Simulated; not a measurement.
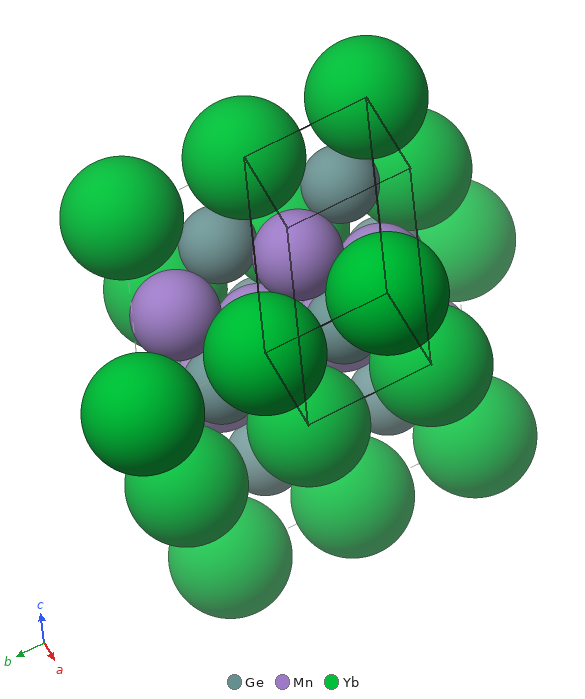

Shown here is a space-filling view of the crystal, taken from a general direction. One unit cell is drawn solid; the view covers 2×2×1 cells.

YbMn$_{2}$Ge$_{2}$, a = 4.07 Å, b = 4.10 Å, c = 6.15 Å, α = 108.28°, β = 108.71°, γ = 90.56°.

Run with DFT, PAW plane waves, r2SCAN+U, spin-orbit and these settings: a kinetic-energy cutoff of 500 eV, k-points about 0.33 Å⁻¹ apart, Fermi-Dirac smearing of 0.1 eV, U_eff = 4.04 eV on Mn d, U_eff = 4.41 eV on Yb f, spinor wavefunctions. The state is antiferromagnetic, in a cell of 5 atoms.

### Is the electronic structure metallic or gapped?

A metal: bands cross the Fermi level.

### Would the cell expand or shrink if it could?

The computed pressure is 13.7 GPa (compressed: it would expand). The stress isn't hydrostatic: its largest component is 15.2 GPa in size.

Provenance: a known structure type with the cell strained and the atoms shaken on purpose; not relaxed. The program was used for an electronic-structure calculation on it.

At this level of theory the cell isn't at rest (compressed, at 14 GPa and force components up to 3.3 eV/Å), so its distances can differ from those at equilibrium, the more so the softer the solid, and its magnetic state may change on relaxation.

The run behind this (5 atoms in its input) took 4.5 min of wall time on 2 threads (processor not recorded). The program was a development build.
